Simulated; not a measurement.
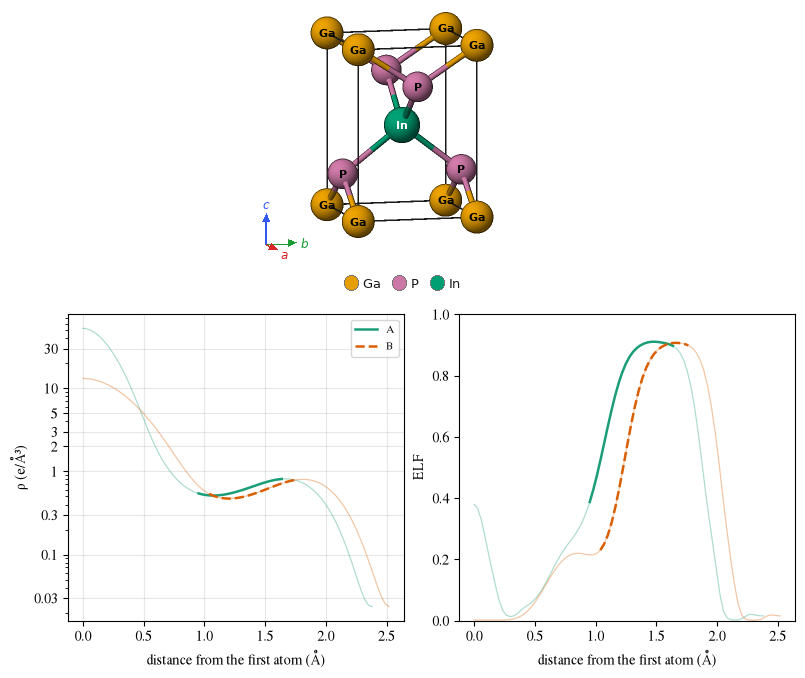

Figure. InGaP2. Valence electron density and electron localisation function along straight lines between neighbouring atoms. Thin, pale parts lie inside the atomic spheres. The structure is drawn too.

Space group P-4m2; a generated structure, not necessarily the stable one.

Theory: DFT r2SCAN, scalar-relativistic, plane waves, PAW.

In a PAW calculation such maps are meaningful between the atoms, not at the nuclei.

```yaml
crystal:
  lattice:
    - [3.99727, 0.00000, 0.00000]
    - [0.00000, 3.99727, 0.00000]
    - [0.00000, 0.00000, 5.65300]
  atoms:
    - { symbol: Ga, position: [0.00000, 0.00000, 0.00000] }
    - { symbol: P, position: [0.50000, 0.00000, 0.22877] }
    - { symbol: In, position: [0.50000, 0.50000, 0.50000] }
    - { symbol: P, position: [0.00000, 0.50000, 0.77123] }
```

> Which curve belongs to which contact (Ga–P and In–P)? The first atom named is at distance zero.

Curve A: Ga–P (2.38 Å): the density is about 0.54 e/Å³ at the midpoint; the ELF peaks at about 0.90 in the valence shell of P, 0.9 Å from its nucleus, and is about 0.80 at the midpoint. Curve B: In–P (2.52 Å): ρ at the midpoint is about 0.48 e/Å³; the ELF peaks at about 0.90 in the valence shell of P, 0.9 Å from its nucleus, and is about 0.55 at the midpoint.

Run time: the r2SCAN single point behind this (4 atoms in its input) took 9.9 s (wall time) on 4 threads of Intel Xeon Platinum 8259CL (Skylake/Cascade Lake), with a peak memory of 0.66 GiB. The command was `dft run input.yaml --threads 4 --pin off --max-ram 11264MiB --backend cpu --events-out ev --progress --plain --runs-dir out`. The host was shared with other jobs. The program was a development build.
